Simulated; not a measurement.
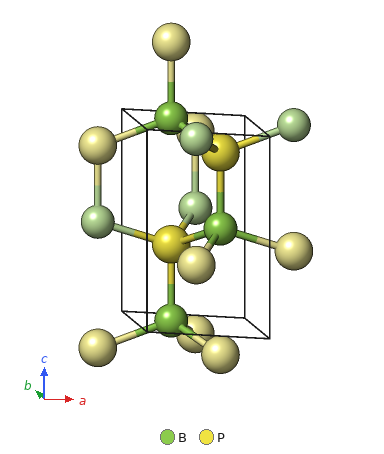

Ball-and-stick representation of a periodic structure, projected slightly off an axis. The frame is the conventional unit cell; atoms at its boundary are shown with their periodic copies. The first bonded neighbours in the surrounding cells are also shown, in fainter colours.

BP, wurtzite, space group P6_3mc (No. 186), a = 3.347 Å, b = 3.347 Å, c = 5.295 Å, α = 90.00°, β = 90.00°, γ = 120.00°. Origin of the cell: a structure type filled with these elements by a generator (whether the compound takes this form wasn't checked). The cell was then strained or its atoms displaced on purpose. A calculation with the program used it as input.

This one geometry was computed with an electronic-structure code (DFT, plane waves, PAW) at three levels of theory: PBE, HSE06 and r2SCAN. It was relaxed with r2SCAN and then strained.

Q: Which level gives the highest pressure at this volume, and what does that say about its equilibrium volume?

A: Highest: PBE (-11.6 GPa), which points to the largest equilibrium volume. Lowest, with the smallest volume: HSE06 (-14.5 GPa). Levels within 0.5 GPa of each other can't be told apart.

Q: How does the band gap change with the level of theory?

A: PBE: a gap of 1.03 eV, indirect; r2SCAN: a gap of 1.19 eV, indirect; HSE06: a gap of 1.73 eV, indirect.

Q: Collect the results in a table.

A:
| level | cutoff (eV) | k-mesh of the run's cell | gap (eV) | pressure (GPa) |
| --- | --- | --- | --- | --- |
| PBE | 420 | 12×12×6 | 1.03 | -11.6 |
| HSE06 | 420 | 6×6×4 | 1.73 | -14.5 |
| r2SCAN | 500 | 12×12×6 | 1.19 | -13.1 |

Gaps are taken on the k-mesh, the band path or extra points of each run.

Wall times with 4 atoms in the input: PBE single point, 2.1 s; r2SCAN single point, 4.6 s; HSE06 single point, 24 s. They ran on 4 threads (processor not recorded). This isn't a like-for-like benchmark. The program was a development build.
